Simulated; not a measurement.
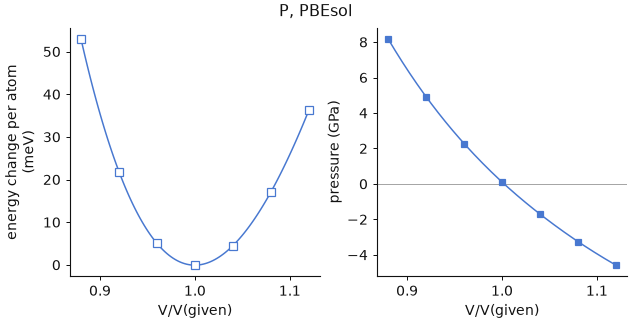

Plotted: energy change per atom and pressure against V/V(given) for P, space group Fd-3m (No. 227).

Cell as given: a = 3.800 Å, b = 3.800 Å, c = 3.800 Å, α = 60.00°, β = 60.00°, γ = 60.00°; 2 atoms.

Computed with an electronic-structure code: plane-wave DFT, scalar-relativistic PAW made under PBE with cores redone for the functional, no dispersion; the given relaxed cell is scaled uniformly, energy at zero smearing counts from the unscaled cell, pressure at the given Fermi-Dirac smearing is positive in compression. Level: PBEsol, no spin polarisation.

```csv
setting,value
wave cutoff,420 eV
smearing width,0.1 eV
k mesh,17×17×17
```

V(given) is 19.40 Å³/atom.

How stiff is the solid, and where is its volume at rest?

A third-order Birch–Murnaghan fit gives V0 = 19.40 Å³/atom, B0 = 49.8 GPa and B′ = 3.8.

How does the pressure vary with V/V(given)?

It falls from 8.18 GPa at V/V(given) 0.88 to −4.58 GPa at 1.12, and changes sign near 1.00.

Timing: 7 timed runs behind this (PBEsol equation of state; inputs of 2 atoms) took 1.7 to 3.1 s of wall time each (median 2.1 s), on 2 threads (processor not recorded). The program was a development build.
